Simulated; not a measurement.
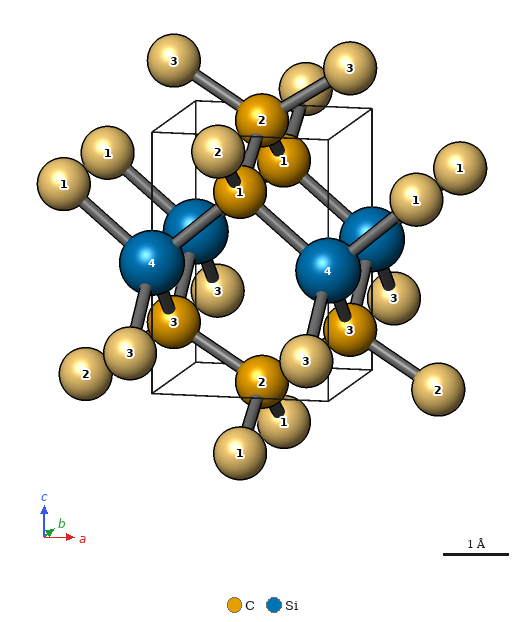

The structure as given in the input (ball-and-stick view of the cell of the calculation, seen slightly off an axis; neighbours outside the cell are drawn fainter; atoms are numbered from 1 in the order of the input). Near neighbours in the crystal (not all of them lie inside the picture): C has 2 C at 1.65 Å and 2 Si at 1.82 Å; C has 4 C at 1.65 Å; Si has 4 C at 1.82 Å.

## Single-point calculation, with input and output: SiC₃

SiC₃ (P-4m2, 4 atoms in the cell), computed with DFT, PBE, plane waves, PAW, no spin polarisation.

The structure was built on a prototype by a generator. The geometry comes from this level: r2SCAN. It belongs to a series of runs on one base structure; here: drawn settings. Figures and captions count atoms from 1; the log counts them from 0 in places.

**The input**
```yaml
crystal:
  lattice:
    - [2.7964006874, 0.0, 0.0]
    - [0.0, 2.7964006874, 0.0]
    - [0.0, 0.0, 4.0900436006]
  atoms:
    - { symbol: C, position: [0.5, 0.0, 0.7862689761] }
    - { symbol: C, position: [0.5, 0.5, 0.0] }
    - { symbol: C, position: [0.0, 0.5, 0.2137310239] }
    - { symbol: Si, position: [0.0, 0.0, 0.5] }
kpoints:
  mp_grid: { grid: [6, 6, 4] }
hamiltonian:
  xc: pbe
scf:
  occupations: { method: fixed }
output:
  optics:
    e_range: [0.5, 30]
    de: 0.1
    sigma: 0.25
    scissors: 1.0
    scheme: fermi_dirac
    bands: scf
  write_density: true
  write_potential: true
  elf: true
  volumetric_format: npy
```

Launched with:
```bash
dft run input.yaml --threads 4 --pin off --max-ram 3686MiB --backend cpu --events-out ev --progress --plain --runs-dir out
```

**What the program printed**
```
Engine: dft, aarch64-unknown-linux-gnu
Pseudopotentials: kind: paw
Pseudopotential: C, paw, valence charge 4, recommended cutoff 420 eV (normal), C.paw
Pseudopotential: Si, paw, valence charge 4, recommended cutoff 420 eV (normal), Si.paw
Functional definition: PBE
  parameter kappa = 0.804
  parameter beta = 0.06672455060314922
  exchange = pbe_x(kappa = kappa, mu = beta*pi^2/3)
  correlation = pbe_c(beta = beta)
Crystal: 4 atoms, lattice volume = 31.984 Å³
Basis set: ecut = 420 eV, 649 PW (Γ)
Bands: 12, of which v1, the nominal top of the filled ones, is band 8 counted from 1 (7 counted from 0)
Symmetry: 8 space group operations
Space group: P-4m2 (ITA 115), of the structure as read, at distance tolerance 3.2e-5 Å
k-points: 30 of 144 (time reversal used)
Non-local potential: C, projectors of the file, l = 0: 2, l = 1: 2, l = 2: 1
Non-local potential: Si, projectors of the file, l = 0: 2, l = 1: 2, l = 2: 2
PAW form: soft (Blöchl's): semilocal exchange-correlation on the pseudo side does not see the compensation charge
PAW one-centre angular grid: C, 110 points (default); XC on 64 Gauss nodes
PAW one-centre angular grid: Si, 110 points (default); XC on 64 Gauss nodes
Initial density: superposition of atomic densities (neutral atoms: chi_scale 0, normalization atom), corrected by the library's trained network
Initial wavefunctions: pseudopotential atomic-orbital guess
Functional: x = pbe(κ = 0.804, μ = 0.2195149727645171), c = pbe(β = 0.06672455060314922)
SCF iter   1: F=—  HF=-1386.595338 eV  |F-HF|=—  |Δ(HF+E_count)|=         —  Δρ=4.82e-3  dr2=3.91e-3  ethr=1.77e-3  ⟨swp⟩=5.2  Hψ=2027  notcnv=0  defer=56
preconditioner: auto → none  [insulator: Δε(μ)=1.649 eV  Ē_g=13.239 eV  n_scr=6 (ndim 8)  ℏωp=26.3 eV  f_vac=0.000  ε∞_Penn≈4.9]
SCF iter   2: F=—  HF=-1386.594985 eV  |F-HF|=—  |Δ(HF+E_count)|=   3.53e-4  Δρ=2.12e-3  dr2=6.99e-4  ethr=2.45e-5  ⟨swp⟩=2.4  Hψ=740  notcnv=0  defer=60
SCF iter   3: F=—  HF=-1386.595128 eV  |F-HF|=—  |Δ(HF+E_count)|=   1.43e-4  Δρ=7.33e-4  dr2=2.54e-4  ethr=4.37e-6  ⟨swp⟩=2.2  Hψ=619  notcnv=0  defer=60
SCF iter   4: F=—  HF=-1386.595062 eV  |F-HF|=—  |Δ(HF+E_count)|=   6.61e-5  Δρ=1.77e-4  dr2=3.45e-6  ethr=1.59e-6  ⟨swp⟩=2.2  Hψ=569  notcnv=0  defer=32
SCF iter   5: F=—  HF=-1386.595064 eV  |F-HF|=—  |Δ(HF+E_count)|=   2.61e-6  Δρ=4.54e-5  dr2=3.86e-7  ethr=2.16e-8  ⟨swp⟩=2.3  Hψ=593  notcnv=0
SCF iter   6: F=—  HF=-1386.595064 eV  |F-HF|=—  |Δ(HF+E_count)|=   7.23e-8  Δρ=1.26e-5  dr2=5.36e-8  ethr=2.41e-9  ⟨swp⟩=2.3  Hψ=570  notcnv=0
SCF iter   7: F=—  HF=-1386.595064 eV  |F-HF|=—  |Δ(HF+E_count)|=   6.95e-9  Δρ=2.96e-6  dr2=1.61e-9  ethr=3.35e-10  ⟨swp⟩=2.0  Hψ=558  notcnv=0
SCF iter   8: F=—  HF=-1386.595064 eV  |F-HF|=—  |Δ(HF+E_count)|=   1.23e-9  Δρ=3.86e-7  dr2=2.47e-11  ethr=1.01e-11  ⟨swp⟩=2.0  Hψ=581  notcnv=0
SCF iter   9: F=-1386.595064 eV  HF=-1386.595064 eV  |F-HF|=2.27e-13  |Δ(HF+E_count)|=  3.09e-11  Δρ=3.49e-8  dr2=2.91e-13  ethr=1.00e-12  ⟨swp⟩=3.5  Hψ=1216  notcnv=0
SCF 1 converged in 9 iterations: F = -1386.595064 eV  dr2 = 2.91e-13
  greatest PAW one-centre occupation: 0.653 electrons in one spin orbital (limit 2), on the Si atom at site 3 (counted from 0), in its partial waves of l = 0
Optics k sum: 0 of 30 k-points
Optics k sum: 2 of 30 k-points
Optics k sum: 3 of 30 k-points
Optics k sum: 5 of 30 k-points
Optics k sum: 6 of 30 k-points
Optics k sum: 8 of 30 k-points
Optics k sum: 9 of 30 k-points
Optics k sum: 11 of 30 k-points
Optics k sum: 12 of 30 k-points
Optics k sum: 14 of 30 k-points
Optics k sum: 15 of 30 k-points
Optics k sum: 17 of 30 k-points
Optics k sum: 18 of 30 k-points
Optics k sum: 20 of 30 k-points
Optics k sum: 21 of 30 k-points
Optics k sum: 23 of 30 k-points
Optics k sum: 24 of 30 k-points
Optics k sum: 26 of 30 k-points
Optics k sum: 27 of 30 k-points
Optics k sum: 29 of 30 k-points
Optics k sum: 30 of 30 k-points
Optics k sum: 0 of 30 k-points
Optics k sum: 2 of 30 k-points
Optics k sum: 3 of 30 k-points
Optics k sum: 5 of 30 k-points
Optics k sum: 6 of 30 k-points
Optics k sum: 8 of 30 k-points
Optics k sum: 9 of 30 k-points
Optics k sum: 11 of 30 k-points
Optics k sum: 12 of 30 k-points
Optics k sum: 14 of 30 k-points
Optics k sum: 15 of 30 k-points
Optics k sum: 17 of 30 k-points
Optics k sum: 18 of 30 k-points
Optics k sum: 20 of 30 k-points
Optics k sum: 21 of 30 k-points
Optics k sum: 23 of 30 k-points
Optics k sum: 24 of 30 k-points
Optics k sum: 26 of 30 k-points
Optics k sum: 27 of 30 k-points
Optics k sum: 29 of 30 k-points
Optics k sum: 30 of 30 k-points
SCF converged after 9 iterations
Free energy (F): -1386.595064 eV
Harris-Foulkes:  -1386.595064 eV  (|F-HF|=2.27e-13)
Internal energy: -1386.595064 eV  (E = F + TS)
E sigma→0 (E₀):  -1386.595064 eV
Fermi energy:    11.586847 eV
--- Per-component energies (eV) ---
  E_band       = 60.574885
  E_kinetic    = 315.486451
  E_local      = -248.741669  (includes V_loc(G=0)·N_el)
  E_nonlocal   = 105.825955
  E_hartree    = 69.333134
  E_xc         = -201.767412
  E_vxc        = -228.722546  (∫ρ·V_xc dr)
  E_paw        = -810.200316  (= ΣΔE_a)
  E_vpaw       = -21.939599  (= ΣTr[D̂ρ^β])
  E_aug_tail   = 0.000031  (compensation charges beyond the density's cutoff)
  E_ewald      = -616.531237
  E_smearing   = -0.000000  (= −TS)
  E_closure    = 0.000000  (closes the sum)
  Σ components = -1386.595064   (vs F -1386.595064, Δ=0.00e0)
--- Band table (eV; the first three rows and the last of 30) ---
  k-point 0: bands = ["-7.1120", "-0.4939", "0.7549", "6.1321", "6.1321", "10.9061", "11.5868", "11.5868", "13.4444", "14.4677", "16.6401", "17.1534"]
  k-point 1: bands = ["-6.7226", "-2.7380", "3.4895", "6.3364", "6.3364", "9.7022", "10.8203", "10.8203", "13.5830", "15.0821", "16.3841", "18.2990"]
  k-point 2: bands = ["-6.0472", "-4.2244", "6.2150", "6.5871", "6.5871", "7.5285", "10.1325", "10.1325", "14.2671", "14.5701", "17.6020", "19.4740"]
  k-point 29: bands = ["-0.7069", "0.0171", "0.0171", "4.1939", "4.4330", "4.8741", "4.8741", "5.2685", "17.0091", "17.0091", "17.6469", "20.3626"]
```

**File rho_z.tsv**
```
# z_ang	rho[e/angstrom^3]
# format = dft-planar-average/11
# lattice	2.796400687	0.000000000	0.000000000
# lattice	0.000000000	2.796400687	0.000000000
# lattice	0.000000000	0.000000000	4.090043601
# sites	4
# site	6	1.398200344	0.000000000	3.215874394
# site	6	1.398200344	1.398200344	0.000000000
# site	6	0.000000000	1.398200344	0.874169207
# site	14	0.000000000	0.000000000	2.045021800
0.000000	5.669261e-1
0.136335	5.725234e-1
0.272670	5.844327e-1
0.409004	5.941952e-1
0.545339	5.977419e-1
0.681674	5.951839e-1
0.818009	5.883363e-1
0.954344	5.779274e-1
1.090678	5.601616e-1
1.227013	5.289737e-1
1.363348	4.825142e-1
1.499683	4.258207e-1
1.636017	3.682328e-1
1.772352	3.194734e-1
1.908687	2.870456e-1
2.045022	2.756610e-1
2.181357	2.870456e-1
2.317691	3.194734e-1
2.454026	3.682328e-1
2.590361	4.258207e-1
2.726696	4.825142e-1
2.863031	5.289737e-1
2.999365	5.601616e-1
3.135700	5.779274e-1
3.272035	5.883363e-1
3.408370	5.951839e-1
3.544704	5.977419e-1
3.681039	5.941952e-1
3.817374	5.844327e-1
3.953709	5.725234e-1
```

**File v_z.tsv**
```
# z_ang	v_es[eV]	v_tot[eV]
# format = dft-planar-average/11
# xc	pbe
# density_cutoff_ev	1680
# datasets	C=:simpson_from_first_knot:soft	Si=:simpson_from_first_knot:soft
# lattice	2.796400687	0.000000000	0.000000000
# lattice	0.000000000	2.796400687	0.000000000
# lattice	0.000000000	0.000000000	4.090043601
# sites	4
# site	6	1.398200344	0.000000000	3.215874394
# site	6	1.398200344	1.398200344	0.000000000
# site	6	0.000000000	1.398200344	0.874169207
# site	14	0.000000000	0.000000000	2.045021800
0.000000	1.734646e0	-1.060003e1
0.136335	2.164886e0	-1.018380e1
0.272670	2.980352e0	-9.414112e0
0.409004	3.423675e0	-9.016945e0
0.545339	3.315177e0	-9.155604e0
0.681674	2.670048e0	-9.799388e0
0.818009	1.999250e0	-1.042616e1
0.954344	2.032462e0	-1.030595e1
1.090678	2.788194e0	-9.405905e0
1.227013	3.695067e0	-8.312934e0
1.363348	3.899324e0	-7.865530e0
1.499683	2.963282e0	-8.624772e0
1.636017	1.148841e0	-1.045473e1
1.772352	-7.454031e-1	-1.243707e1
1.908687	-2.099693e0	-1.385503e1
2.045022	-2.590963e0	-1.437293e1
2.181357	-2.099693e0	-1.385503e1
2.317691	-7.454031e-1	-1.243707e1
2.454026	1.148841e0	-1.045473e1
2.590361	2.963282e0	-8.624772e0
2.726696	3.899324e0	-7.865530e0
2.863031	3.695067e0	-8.312934e0
2.999365	2.788194e0	-9.405905e0
3.135700	2.032462e0	-1.030595e1
3.272035	1.999250e0	-1.042616e1
3.408370	2.670048e0	-9.799388e0
3.544704	3.315177e0	-9.155604e0
3.681039	3.423675e0	-9.016945e0
3.817374	2.980352e0	-9.414112e0
3.953709	2.164886e0	-1.018380e1
```

**File optics_head.txt**
```
# E[eV]	eps2_xx	eps2_yy	eps2_zz	eps2_xy	eps2_xz	eps2_yz	eps1_xx	eps1_yy	eps1_zz	eps1_xy	eps1_xz	eps1_yz	loss_summed_bands_xx	loss_summed_bands_yy	loss_summed_bands_zz
# format = dft-optics/6
# eps_inf(xx yy zz) = 5.470978 5.470978 5.727335
# eps_inf_bands = summed_by_request
# eps_inf_summed_bands(xx yy zz) = 5.470978 5.470978 5.727335
# k_sum = mesh_cells
# eps2_relative_error = 0.0038
# eps_inf_relative_error = 0.0037
# f_sum_n_eff(xx yy zz) = 7.775877 7.775877 8.044553 of n_electrons = 16.000000
# f_sum_n_eff_momentum_only(xx yy zz) = 9.584337 9.584337 10.242794
# loss_f_sum_n_eff(xx yy zz) = 8.702634 8.702634 9.013462
# perfect_screening_sum(xx yy zz) = 0.817217 0.817217 0.825399
# perfect_screening_sum_on_rows(xx yy zz) = 0.817644 0.817644 0.825798
# the maxima of the summed bands' own loss function (the loss_summed_bands columns) are measured between the rows too: peak_sampling_summed_bands says what part of their heights the rows count for, and missed_extrema_summed_bands lists those of which they count for under four fifths, the half width
# peak_sampling_summed_bands_xx(least_part_sampled least_sampled_at_ev n_extrema n_missed) = 9.002788e-1 22.17475026393856 3 0
# peak_sampling_summed_bands_yy(least_part_sampled least_sampled_at_ev n_extrema n_missed) = 9.002788e-1 22.174750263938567 3 0
# peak_sampling_summed_bands_zz(least_part_sampled least_sampled_at_ev n_extrema n_missed) = 9.996603e-1 22.50238523200405 2 0
# n_bands = 12
# the loss_summed_bands columns' heights are not shown to be converged in n_bands (the SCF's count)
# valid_up_to_ev = 4.066542
# loss_band_truncation_warned_of = loss_summed_bands_xx loss_summed_bands_yy loss_summed_bands_zz
# least_direct_gap_ev = 1.857589e0 at k(fractional) = 0.000000 0.000000 0.000000, k_point = 0, channel = 0, bands = 7 8 (counted from 0)
# evaluated_top_ev = 33.100000
# all_electron_strengths = true
```

**Key numbers**

```tsv
quantity	value
outcome	converged
space group (tolerance 0.01 Å)	P-4m2 (115)
electrons treated	16
free energy	−1386.5951 eV
Fermi energy	11.587 eV
gap on the k-point mesh	1.64 eV
hardware	4 threads of Arm Neoverse V1, 24 GiB of memory available, shared host
wall time	2.4 s (CPU time 8.7 s)
peak memory	0.34 GiB
```

**Remarks**

Settings noted for this run: drawn settings.
